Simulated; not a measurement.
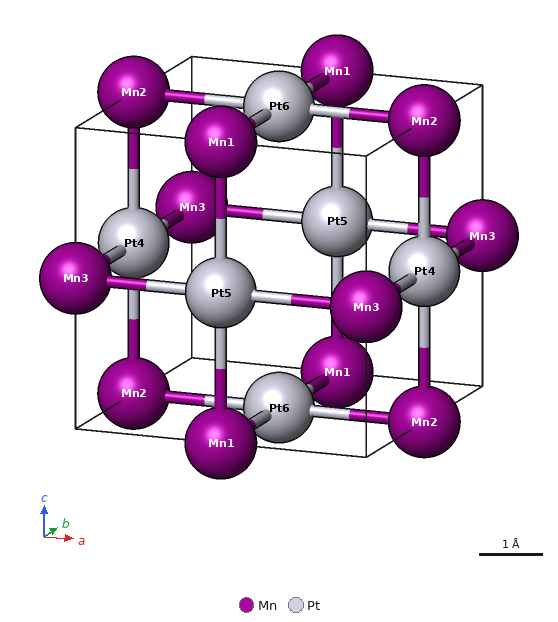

Figure 1. The structure as given in the input (ball-and-stick view of the cell of the calculation, seen slightly off an axis; atoms are numbered from 1 in the order of the input).

# MnPt: geometry relaxation (part 1 of 2)

- system: MnPt (P4/mmm, 6 atoms in the cell)
- method: DFT PBE, scalar-relativistic, plane waves, PAW, spin-polarised

The structure was made by a generator, so it may or may not be a known phase. Figures and captions count atoms from 1; the log counts them from 0 in places.

**What the program printed**
```
Engine: dft, x86_64-unknown-linux-gnu
Pseudopotentials: kind: paw
Pseudopotential: Mn, paw, valence charge 15, recommended cutoff 420 eV (normal), Mn.paw
Pseudopotential: Pt, paw, valence charge 18, recommended cutoff 420 eV (normal), Pt.paw
Functional definition: PBE
  parameter kappa = 0.804
  parameter beta = 0.06672455060314922
  exchange = pbe_x(kappa = kappa, mu = beta*pi^2/3)
  correlation = pbe_c(beta = beta)
Crystal: 6 atoms, lattice volume = 123.399 Å³
Basis set: ecut = 420 eV, 2437 PW (Γ), exchange–correlation on 72×72×72 points (8 copies of the dense FFT grid, shifted against one another)
Bands: 68, of which v1, the nominal top of the filled ones, is band 50 counted from 1 (49 counted from 0)
Symmetry: 16 space group operations
Space group: P4/mmm (ITA 123), of the structure as read, at distance tolerance 5.0e-5 Å
Magnetic group: BNS 123.339 (UNI 999), of the structure as read, at distance tolerance 5.0e-5 Å
k-points: 75 of 512
Non-local potential: Mn, projectors of the file, l = 0: 3, l = 1: 2, l = 2: 3, l = 3: 1
Non-local potential: Pt, projectors of the file, l = 0: 3, l = 1: 2, l = 2: 2, l = 3: 1
PAW form: soft (Blöchl's): semilocal exchange-correlation on the pseudo side does not see the compensation charge
PAW one-centre angular grid: Mn, 590 points (default); XC on 64 Gauss nodes
PAW one-centre angular grid: Pt, 590 points (default); XC on 64 Gauss nodes
Initial density: superposition of atomic densities (chi_scale 0.1, normalization cell)
Starting moments: Σ|m| = 13.27 μB on 4 of 6 sites
Initial wavefunctions: pseudopotential atomic-orbital guess
Functional: x = pbe(κ = 0.804, μ = 0.2195149727645171), c = pbe(β = 0.06672455060314922)
SCF iter   1: F=—  HF=-49260.829940 eV  |F-HF|=—  |Δ(HF+E_count)|=         —  Δρ=2.73e-2 (↑2.73e-2 ↓2.65e-2)  dr2=3.42e0  dr2_m=1.42e-1  M=-4.792 μB ∫|m|=13.414 μB  β_m=0.30  ethr=3.10e-3  ⟨swp⟩=5.3  Hψ=33488  notcnv=0  defer=260
Mixer restart at iter 1: flushing history
preconditioner: auto → Kerker (q_TF=auto, 2.630 Å⁻¹)  [metal: Δε(μ)=0.003 eV  Ē_g=6.804 eV  σ=0.100 eV  W_gap=0.01  n_scr=32 (ndim 8)  ℏωp=23.9 eV  f_vac=0.010  D(μ)=3.81/eV (n_scr^D=26)]
spin=Collinear: Kerker preconditioning applied to the charge; magnetization (m = ρ↑ − ρ↓) channel mixes plain (no charge-response kernel on spin).
SCF iter   2: F=—  HF=-49260.939940 eV  |F-HF|=—  |Δ(HF+E_count)|=   1.10e-1  Δρ=1.66e-2 (↑1.66e-2 ↓1.59e-2)  dr2=1.06e0  dr2_m=7.38e-2  M=-4.790 μB ∫|m|=13.486 μB  β_m=0.48  ethr=3.10e-3  ⟨swp⟩=2.0  Hψ=13057  notcnv=0  defer=1472
SCF iter   3: F=—  HF=-49261.304885 eV  |F-HF|=—  |Δ(HF+E_count)|=   3.65e-1  Δρ=6.27e-3 (↑6.27e-3 ↓6.16e-3)  dr2=2.08e-1  dr2_m=9.28e-3  M=-4.778 μB ∫|m|=13.528 μB  β_m=0.71  ethr=1.07e-3  ⟨swp⟩=2.0  Hψ=14956  notcnv=0  defer=1481
SCF iter   4: F=—  HF=-49261.406821 eV  |F-HF|=—  |Δ(HF+E_count)|=         —  Δρ=3.95e-3 (↑3.26e-3 ↓3.95e-3)  dr2=5.90e-2  dr2_m=7.67e-3  M=-4.763 μB ∫|m|=13.488 μB  β_m=0.71  ethr=2.10e-4  ⟨swp⟩=2.1  Hψ=16827  notcnv=0  defer=1503
Mixer restart at iter 4: flushing history
SCF iter   5: F=—  HF=-49261.395762 eV  |F-HF|=—  |Δ(HF+E_count)|=   1.11e-2  Δρ=1.88e-3 (↑1.88e-3 ↓1.74e-3)  dr2=3.41e-2  dr2_m=1.31e-4  M=-4.765 μB ∫|m|=13.496 μB  β_m=0.75  ethr=5.96e-5  ⟨swp⟩=2.0  Hψ=14842  notcnv=0  defer=1503
SCF iter   6: F=—  HF=-49261.392363 eV  |F-HF|=—  |Δ(HF+E_count)|=   3.40e-3  Δρ=1.79e-3 (↑1.49e-3 ↓1.79e-3)  dr2=2.03e-2  dr2_m=7.88e-4  M=-4.764 μB ∫|m|=13.492 μB  β_m=0.80  ethr=3.45e-5  ⟨swp⟩=2.0  Hψ=14538  notcnv=0  defer=1503
SCF iter   7: F=—  HF=-49261.388546 eV  |F-HF|=—  |Δ(HF+E_count)|=   3.82e-3  Δρ=4.46e-4 (↑4.46e-4 ↓4.33e-4)  dr2=2.21e-3  dr2_m=8.66e-6  M=-4.764 μB ∫|m|=13.493 μB  β_m=0.90  ethr=2.05e-5  ⟨swp⟩=2.1  Hψ=13971  notcnv=0  defer=1498
SCF iter   8: F=—  HF=-49261.388400 eV  |F-HF|=—  |Δ(HF+E_count)|=   1.47e-4  Δρ=3.93e-4 (↑2.44e-4 ↓3.93e-4)  dr2=4.72e-4  dr2_m=4.15e-5  M=-4.765 μB ∫|m|=13.497 μB  β_m=0.87  ethr=2.24e-6  ⟨swp⟩=2.0  Hψ=13848  notcnv=0  defer=1497
SCF iter   9: F=—  HF=-49261.388424 eV  |F-HF|=—  |Δ(HF+E_count)|=   2.45e-5  Δρ=2.13e-4 (↑2.13e-4 ↓1.29e-4)  dr2=1.26e-4  dr2_m=3.47e-6  M=-4.764 μB ∫|m|=13.493 μB  β_m=0.94  ethr=4.77e-7  ⟨swp⟩=2.0  Hψ=13844  notcnv=0  defer=1497
SCF iter  10: F=—  HF=-49261.388447 eV  |F-HF|=—  |Δ(HF+E_count)|=   2.33e-5  Δρ=1.11e-4 (↑1.11e-4 ↓8.99e-5)  dr2=3.55e-5  dr2_m=1.82e-6  M=-4.764 μB ∫|m|=13.492 μB  β_m=0.80  ethr=1.27e-7  ⟨swp⟩=2.1  Hψ=15989  notcnv=0  defer=1496
SCF iter  11: F=—  HF=-49261.388394 eV  |F-HF|=—  |Δ(HF+E_count)|=   5.39e-5  Δρ=4.31e-5 (↑3.16e-5 ↓4.31e-5)  dr2=6.49e-6  dr2_m=1.17e-7  M=-4.764 μB ∫|m|=13.492 μB  β_m=0.88  ethr=3.59e-8  ⟨swp⟩=2.0  Hψ=15418  notcnv=0  defer=1492
SCF iter  12: F=—  HF=-49261.388396 eV  |F-HF|=—  |Δ(HF+E_count)|=   2.46e-6  Δρ=1.76e-5 (↑1.76e-5 ↓1.73e-5)  dr2=1.56e-6  dr2_m=1.74e-8  M=-4.764 μB ∫|m|=13.492 μB  β_m=0.94  ethr=6.56e-9  ⟨swp⟩=2.0  Hψ=13600  notcnv=0  defer=1492
SCF iter  13: F=—  HF=-49261.388396 eV  |F-HF|=—  |Δ(HF+E_count)|=   3.01e-7  Δρ=3.39e-6 (↑3.39e-6 ↓3.33e-6)  dr2=8.51e-8  dr2_m=8.87e-10  M=-4.764 μB ∫|m|=13.492 μB  β_m=0.97  ethr=1.57e-9  ⟨swp⟩=2.0  Hψ=13943  notcnv=0  defer=1492
SCF iter  14: F=-49261.388396 eV  HF=-49261.388396 eV  |F-HF|=3.73e-8  |Δ(HF+E_count)|=   4.67e-8  Δρ=3.16e-6 (↑3.16e-6 ↓3.06e-6)  dr2=5.82e-8  dr2_m=4.35e-10  M=-4.764 μB ∫|m|=13.492 μB  ethr=8.60e-11  ⟨swp⟩=10.8  Hψ=68860  notcnv=0
SCF 1 converged in 14 iterations: F = -49261.388396 eV  dr2 = 5.82e-8
  greatest PAW one-centre occupation: 1.002 electrons in one spin orbital (limit 2), on the Mn atom at site 1 (counted from 0), in its partial waves of l = 1
relax step   1: F+E_penalty+E_count = -49261.38839637 eV  Δ(F+E_penalty+E_count) = +0.000e0 eV  max|allowed force component| = 7.705e-29 eV/Å  Δτ_max = 0.0000 Å  P = -0.230 GPa  Ω = 123.399 Å³  (14 SCF iters, dr2 threshold 1.00e-7 eV, accepted)
Crystal: 6 atoms, lattice volume = 123.022 Å³
Initial density: handed on by an earlier stage of this run
Starting moments: Σ|m| = 13.27 μB on 4 of 6 sites; this step starts from the density that it was given
Initial wavefunctions: those handed on with the density
iter 1 solved again at ethr=1.49e-7 eV; its pass at ethr=3.10e-3 eV (dr2=1.48e-4 eV) is discarded
SCF iter   1: F=—  HF=-49261.389045 eV  |F-HF|=—  |Δ(HF+E_count)|=         —  Δρ=3.06e-4 (↑3.06e-4 ↓2.36e-4)  dr2=1.66e-4  dr2_m=5.18e-5  M=-4.761 μB ∫|m|=13.479 μB  β_m=0.65  ethr=1.49e-7  ⟨swp⟩=2.9  Hψ=41431  notcnv=0
preconditioner: auto → Kerker (q_TF=auto, 2.125 Å⁻¹)  [metal: Δε(μ)=0.001 eV  Ē_g=6.927 eV  σ=0.100 eV  W_gap=0.00  n_scr=18 (ndim 8)  ℏωp=23.9 eV  f_vac=0.019  D(μ)=3.26/eV (n_scr^D=26)]
spin=Collinear: Kerker preconditioning applied to the charge; magnetization (m = ρ↑ − ρ↓) channel mixes plain (no charge-response kernel on spin).
SCF iter   2: F=—  HF=-49261.389042 eV  |F-HF|=—  |Δ(HF+E_count)|=   2.61e-6  Δρ=1.05e-4 (↑1.05e-4 ↓8.14e-5)  dr2=2.33e-5  dr2_m=3.24e-6  M=-4.760 μB ∫|m|=13.479 μB  β_m=0.47  ethr=1.49e-7  ⟨swp⟩=2.0  Hψ=14757  notcnv=0
SCF iter   3: F=—  HF=-49261.389059 eV  |F-HF|=—  |Δ(HF+E_count)|=   1.70e-5  Δρ=6.96e-5 (↑6.32e-5 ↓6.96e-5)  dr2=8.85e-6  dr2_m=3.59e-6  M=-4.760 μB ∫|m|=13.478 μB  β_m=0.71  ethr=2.35e-8  ⟨swp⟩=2.0  Hψ=15067  notcnv=0
SCF iter   4: F=—  HF=-49261.389082 eV  |F-HF|=—  |Δ(HF+E_count)|=   2.27e-5  Δρ=4.51e-5 (↑3.02e-5 ↓4.51e-5)  dr2=4.23e-6  dr2_m=1.10e-6  M=-4.760 μB ∫|m|=13.477 μB  β_m=0.85  ethr=8.94e-9  ⟨swp⟩=2.0  Hψ=13913  notcnv=0
SCF iter   5: F=—  HF=-49261.389089 eV  |F-HF|=—  |Δ(HF+E_count)|=   7.64e-6  Δρ=2.82e-5 (↑2.82e-5 ↓1.18e-5)  dr2=7.08e-7  dr2_m=2.64e-7  M=-4.760 μB ∫|m|=13.476 μB  β_m=0.79  ethr=4.27e-9  ⟨swp⟩=2.0  Hψ=17056  notcnv=0
SCF iter   6: F=—  HF=-49261.389089 eV  |F-HF|=—  |Δ(HF+E_count)|=   2.78e-7  Δρ=5.29e-6 (↑4.62e-6 ↓5.29e-6)  dr2=1.24e-7  dr2_m=4.96e-9  M=-4.760 μB ∫|m|=13.476 μB  β_m=0.78  ethr=7.15e-10  ⟨swp⟩=2.0  Hψ=14990  notcnv=0
SCF iter   7: F=—  HF=-49261.389089 eV  |F-HF|=—  |Δ(HF+E_count)|=   6.97e-9  Δρ=3.63e-6 (↑3.63e-6 ↓2.73e-6)  dr2=3.63e-8  dr2_m=1.11e-9  M=-4.760 μB ∫|m|=13.476 μB  β_m=0.86  ethr=1.25e-10  ⟨swp⟩=2.0  Hψ=13774  notcnv=0
SCF iter   8: F=-49261.389089 eV  HF=-49261.389089 eV  |F-HF|=6.01e-8  |Δ(HF+E_count)|=   4.74e-8  Δρ=3.65e-6 (↑2.84e-6 ↓3.65e-6)  dr2=6.58e-8  dr2_m=8.38e-10  M=-4.760 μB ∫|m|=13.476 μB  ethr=3.66e-11  ⟨swp⟩=5.0  Hψ=55152  notcnv=0
SCF 2 converged in 8 iterations: F = -49261.389089 eV  dr2 = 6.58e-8
relax step   2: F+E_penalty+E_count = -49261.38908901 eV  Δ(F+E_penalty+E_count) = -6.926e-4 eV  max|allowed force component| = 5.634e-29 eV/Å  Δτ_max = 0.0000 Å  P = +0.037 GPa  Ω = 123.022 Å³  energy of the carried Pulay correction = +1.324e-4 eV  (8 SCF iters, dr2 threshold 4.00e-7 eV, accepted)
Crystal: 6 atoms, lattice volume = 123.071 Å³
iter 1 solved again at ethr=2.28e-9 eV; its pass at ethr=3.10e-3 eV (dr2=2.26e-6 eV) is discarded
SCF iter   1: F=—  HF=-49261.389083 eV  |F-HF|=—  |Δ(HF+E_count)|=         —  Δρ=4.23e-5 (↑3.01e-5 ↓4.23e-5)  dr2=2.31e-6  dr2_m=9.84e-7  M=-4.760 μB ∫|m|=13.477 μB  β_m=0.65  ethr=2.28e-9  ⟨swp⟩=3.2  Hψ=41179  notcnv=0
preconditioner: auto → Kerker (q_TF=auto, 2.125 Å⁻¹)  [metal: Δε(μ)=0.003 eV  Ē_g=6.927 eV  σ=0.100 eV  W_gap=0.02  n_scr=18 (ndim 8)  ℏωp=23.9 eV  f_vac=0.019  D(μ)=3.28/eV (n_scr^D=26)]
spin=Collinear: Kerker preconditioning applied to the charge; magnetization (m = ρ↑ − ρ↓) channel mixes plain (no charge-response kernel on spin).
SCF iter   2: F=—  HF=-49261.389083 eV  |F-HF|=—  |Δ(HF+E_count)|=   2.56e-8  Δρ=1.35e-5 (↑1.35e-5 ↓1.20e-5)  dr2=5.39e-7  dr2_m=6.29e-8  M=-4.760 μB ∫|m|=13.477 μB  β_m=0.49  ethr=2.28e-9  ⟨swp⟩=2.0  Hψ=14024  notcnv=0
SCF iter   3: F=—  HF=-49261.389083 eV  |F-HF|=—  |Δ(HF+E_count)|=   3.03e-7  Δρ=1.06e-5 (↑1.06e-5 ↓7.30e-6)  dr2=1.73e-7  dr2_m=6.86e-8  M=-4.760 μB ∫|m|=13.477 μB  β_m=0.69  ethr=5.45e-10  ⟨swp⟩=2.0  Hψ=14710  notcnv=0
SCF iter   4: F=—  HF=-49261.389083 eV  |F-HF|=—  |Δ(HF+E_count)|=   3.77e-7  Δρ=6.19e-6 (↑6.19e-6 ↓2.98e-6)  dr2=7.63e-8  dr2_m=1.88e-8  M=-4.760 μB ∫|m|=13.477 μB  β_m=0.85  ethr=1.75e-10  ⟨swp⟩=2.0  Hψ=13798  notcnv=0
SCF iter   5: F=—  HF=-49261.389084 eV  |F-HF|=—  |Δ(HF+E_count)|=   1.10e-7  Δρ=3.17e-6 (↑2.53e-6 ↓3.17e-6)  dr2=1.39e-8  dr2_m=3.60e-9  M=-4.760 μB ∫|m|=13.477 μB  β_m=0.79  ethr=7.71e-11  ⟨swp⟩=2.0  Hψ=17150  notcnv=0
SCF iter   6: F=-49261.389084 eV  HF=-49261.389084 eV  |F-HF|=9.22e-9  |Δ(HF+E_count)|=   4.61e-9  Δρ=1.65e-6 (↑1.65e-6 ↓1.36e-6)  dr2=1.12e-8  dr2_m=3.59e-10  M=-4.760 μB ∫|m|=13.477 μB  ethr=1.40e-11  ⟨swp⟩=4.8  Hψ=51137  notcnv=0
SCF 3 converged in 6 iterations: F = -49261.389084 eV  dr2 = 1.12e-8
relax step   3: F+E_penalty+E_count = -49261.38908352 eV  Δ(F+E_penalty+E_count) = +5.497e-6 eV  max|allowed force component| = 6.357e-29 eV/Å  Δτ_max = 0.0000 Å  P = +0.002 GPa  Ω = 123.071 Å³  energy of the carried Pulay correction = +1.148e-4 eV  (6 SCF iters, dr2 threshold 1.74e-8 eV, accepted)
Initial wavefunctions: pseudopotential atomic-orbital guess (no wavefunctions were taken with the density)
iter 1 solved again at ethr=2.34e-7 eV; its pass at ethr=3.10e-3 eV (dr2=2.31e-4 eV) is discarded
SCF iter   1: F=—  HF=-49261.388953 eV  |F-HF|=—  |Δ(HF+E_count)|=         —  Δρ=1.56e-5 (↑1.56e-5 ↓1.56e-5)  dr2=5.06e-8  dr2_m=2.75e-9  M=-4.760 μB ∫|m|=13.477 μB  β_m=0.65  ethr=2.34e-7  ⟨swp⟩=3.0  Hψ=62248  notcnv=0
eigensolver tolerance schedule: the retry pair's looser diagonalisation over-reported the residual by 4576.59 of it (diagonalisation noise at 0.53 of the residual, at the tolerance the schedule requests for it); recorded, not acted on — ethr = c·dr2/N_el stays at c = 1.0e-1
spin=Collinear: Kerker preconditioning applied to the charge; magnetization (m = ρ↑ − ρ↓) channel mixes plain (no charge-response kernel on spin).
SCF iter   2: F=—  HF=-49261.388964 eV  |F-HF|=—  |Δ(HF+E_count)|=   1.02e-5  Δρ=5.65e-6 (↑5.63e-6 ↓5.65e-6)  dr2=8.02e-9  dr2_m=8.35e-10  M=-4.760 μB ∫|m|=13.477 μB  β_m=0.57  ethr=5.11e-11  ⟨swp⟩=2.9  Hψ=20561  notcnv=0
SCF iter   3: F=—  HF=-49261.388965 eV  |F-HF|=—  |Δ(HF+E_count)|=   1.36e-6  Δρ=2.21e-6 (↑2.21e-6 ↓2.13e-6)  dr2=1.61e-9  dr2_m=1.26e-10  M=-4.760 μB ∫|m|=13.477 μB  β_m=0.65  ethr=8.10e-12  ⟨swp⟩=2.2  Hψ=13365  notcnv=0
SCF iter   4: F=—  HF=-49261.388965 eV  |F-HF|=—  |Δ(HF+E_count)|=   3.70e-7  Δρ=8.69e-7 (↑8.69e-7 ↓7.12e-7)  dr2=7.04e-10  dr2_m=1.81e-10  M=-4.760 μB ∫|m|=13.477 μB  β_m=0.83  ethr=1.63e-12  ⟨swp⟩=2.0  Hψ=15164  notcnv=0
SCF iter   5: F=—  HF=-49261.388965 eV  |F-HF|=—  |Δ(HF+E_count)|=   2.32e-8  Δρ=4.38e-7 (↑4.38e-7 ↓1.96e-7)  dr2=5.65e-10  dr2_m=5.62e-11  M=-4.760 μB ∫|m|=13.477 μB  β_m=0.91  ethr=1.00e-12  ⟨swp⟩=2.0  Hψ=14008  notcnv=0
SCF iter   6: F=—  HF=-49261.388965 eV  |F-HF|=—  |Δ(HF+E_count)|=  8.59e-10  Δρ=4.72e-7 (↑2.25e-7 ↓4.72e-7)  dr2=3.59e-10  dr2_m=4.01e-11  M=-4.760 μB ∫|m|=13.477 μB  β_m=0.77  ethr=1.00e-12  ⟨swp⟩=2.0  Hψ=17148  notcnv=0
SCF iter   7: F=—  HF=-49261.388965 eV  |F-HF|=—  |Δ(HF+E_count)|=  2.91e-11  Δρ=8.06e-8 (↑8.06e-8 ↓6.93e-8)  dr2=2.47e-11  dr2_m=7.80e-13  M=-4.760 μB ∫|m|=13.477 μB  β_m=0.88  ethr=1.00e-12  ⟨swp⟩=1.6  Hψ=11333  notcnv=0
SCF iter   8: F=-49261.388965 eV  HF=-49261.388965 eV  |F-HF|=1.46e-11  |Δ(HF+E_count)|=  4.37e-11  Δρ=3.36e-8 (↑3.36e-8 ↓2.59e-8)  dr2=7.80e-12  dr2_m=1.31e-13  M=-4.760 μB ∫|m|=13.477 μB  ethr=1.00e-12  ⟨swp⟩=4.1  Hψ=40761  notcnv=0
SCF 4 converged in 8 iterations: F = -49261.388965 eV  dr2 = 7.80e-12
  greatest PAW one-centre occupation: 1.002 electrons in one spin orbital (limit 2), on the Mn atom at site 0 (counted from 0), in its partial waves of l = 1
relax step   4: F+E_penalty+E_count = -49261.38896541 eV  Δ(F+E_penalty+E_count) = +1.181e-4 eV  max|allowed force component| = 6.873e-29 eV/Å  Δτ_max = 0.0000 Å  P = +0.002 GPa  Ω = 123.071 Å³  stress off target by 4.17e-3 GPa  SCF on the basis re-selected at this cell (its energy is not comparable with the rows above)  (8 SCF iters)
```

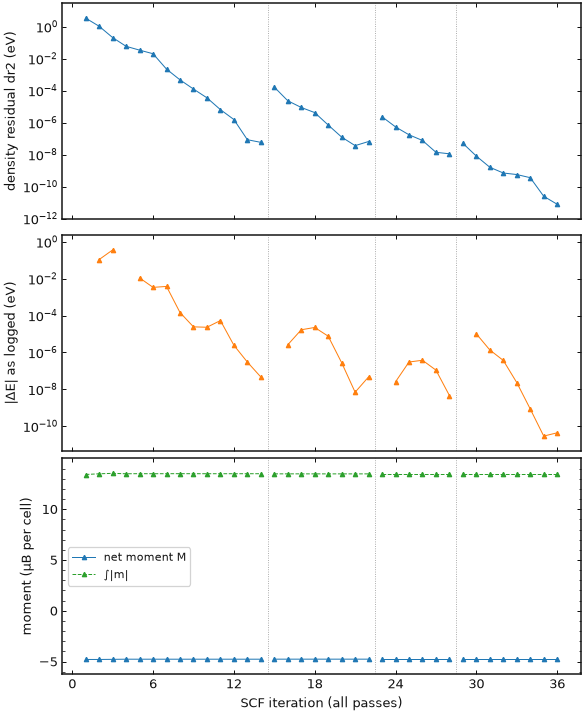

Figure 2. Convergence of the self-consistent field: density residual dr2, size of the energy change and magnetic moment against the SCF iteration. The dotted lines part the SCF passes of the relaxation: geometry steps, rejected trials and re-solves on a re-selected basis. The passes take 14, 8, 6 and 8 iterations. The net moment stays at −4.8 μB per cell.

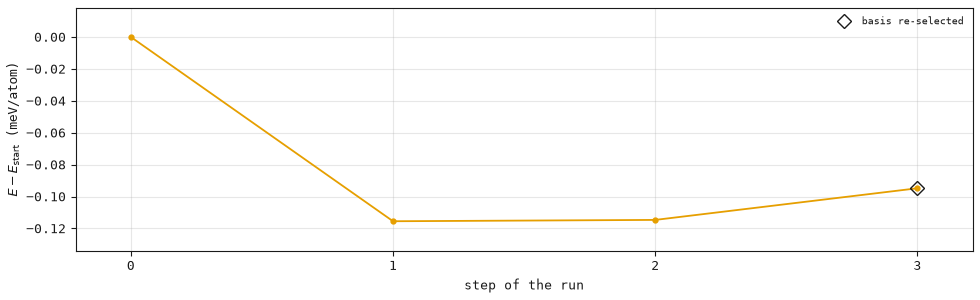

Figure 3. Progress of the relaxation, step by step (the first geometry is step 0 here and step 1 in the log). No atom moves by more than 0.005 Å relative to the cell. Cell: a = b 4.991 → 4.982 Å (−0.2 %), c 4.954 → 4.958 Å (+0.1 %). Volume −0.3 %. Distances before and after: Mn1–Pt6 2.495 → 2.491 Å. The space group stays P4/mmm (No. 123). The energy falls by 0.1 meV per atom in 2 geometry steps. All forces vanish by symmetry, so only the cell relaxes. The pressure goes from −0.23 to 0.00 GPa. A last SCF at the same geometry on a re-selected plane-wave basis shifts the energy by +0.0 meV per atom. (Atoms are counted from 1 in the order of the input.)

Run time: the PBE cell relaxation behind this (6 atoms in its input) took 2.5 min (wall time) on one thread of AMD EPYC 9R45 (Zen 5), with a peak memory of 1.1 GiB. Command: `dft run input.yaml --threads 1 --pin off --max-ram 2560MiB --backend cpu --events-out ev --progress --plain --runs-dir out`. The host was shared, so the time is rough. The program was a development build.
